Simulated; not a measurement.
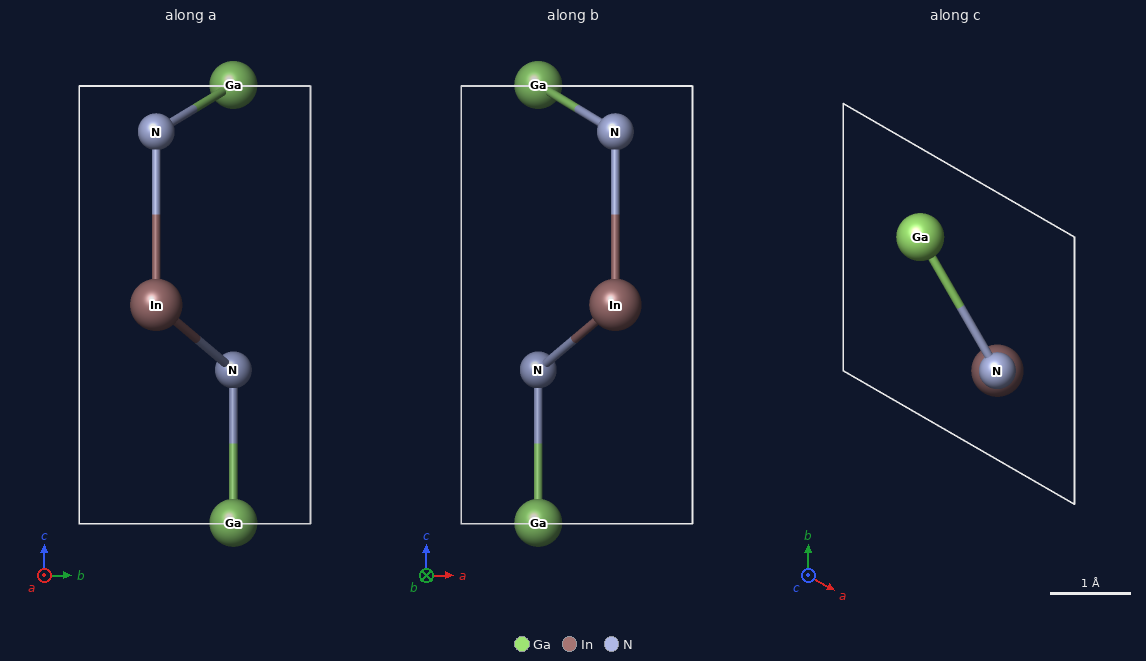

Ball-and-stick model, viewed along the a axis, along the b axis and along the c axis. One conventional unit cell is framed, with atoms on its boundary repeated.

Lattice parameters: a = 3.3594 Å, b = 3.3594 Å, c = 5.5048 Å, α = 90.000°, β = 90.000°, γ = 120.000°.

**Convert the drawing into a CIF in P1 with every atom of the cell, with free fractional coordinates to two decimals.**

```cif
data_structure
_symmetry_space_group_name_H-M 'P 1'
_symmetry_Int_Tables_number 1
_cell_length_a 3.3594
_cell_length_b 3.3594
_cell_length_c 5.5048
_cell_angle_alpha 90.000
_cell_angle_beta 90.000
_cell_angle_gamma 120.000
_cell_volume 53.80
loop_
_atom_site_label
_atom_site_type_symbol
_atom_site_fract_x
_atom_site_fract_y
_atom_site_fract_z
_atom_site_occupancy
Ga1 Ga 0.3333 0.6667 0.00 1
In1 In 0.6667 0.3333 0.50 1
N1 N 0.3333 0.6667 0.35 1
N2 N 0.6667 0.3333 0.90 1
```

The starting point was a structure type filled with these elements by a generator (whether the compound takes this form wasn't checked). Earlier steps of the study may have refined or changed the cell and positions. It was the input of a calculation with the program.

The r2SCAN single point behind this (4 atoms in its input) took 19 s of wall time on 2 threads of Intel Xeon Platinum 8375C (Ice Lake), with a peak memory of 0.59 GiB. Command: `dft run input.yaml --threads 2 --pin off --max-ram 2211MiB --backend cpu --events-out ev --progress --plain --runs-dir out`. The host was shared, and the program was a development build.
